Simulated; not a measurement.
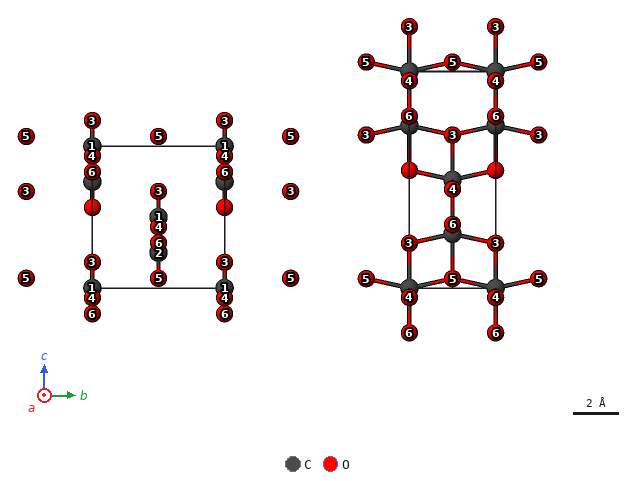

Two geometries of crystalline CO2 (built on the anatase_141 type) (coarse preliminary run), drawn at one scale. One is the start of a relaxation, the other its converged end. A ball-and-stick model of the conventional cell (2 times the calculation's cell), seen along the a axis. Lengths and directions refer to the drawn axes.

Method: DFT r2SCAN, scalar-relativistic, plane waves, PAW. Settings: plane-wave cutoff 500 eV; k-point mesh 6 × 6 × 6; occupations gaussian; smearing width 0.1 eV; no spin polarisation; cell and atoms relaxed; force threshold 0.04 eV/Å; at most 70 steps.

Q: Which one is relaxed?

A: The left one is the relaxed one. Case: anatase type (I4_1/amd, No. 141). After 24 accepted moves (27 points after the start) the energy has fallen by 3618 meV per atom. The largest force component goes from 1.6 to 0.02 eV/Å. Pressure: −41.07 GPa at the start and −0.03 GPa at the end. At 3 points the geometry stayed and the basis and grid were re-selected for the new cell (energy shift of 81.7 meV per atom at most each time). The largest moves relative to the cell, 0.16 Å, are those of O3, O4, O5 and O6. O4 goes along −c. C stays in place. Cell: a = b 3.891 → 5.967 Å (+53.4 %), c 9.781 → 6.404 Å (−34.5 %). Volume +54.0 %. Near-neighbour distances that change, for instance: C1–O4 1.991 → 3.016 Å, C1–O3 2.021 → 1.161 Å. The space group stays I4_1/amd (No. 141). The run took 4.6 min on 1 thread of Arm Neoverse V1, on a shared host, peak memory 0.75 GiB.
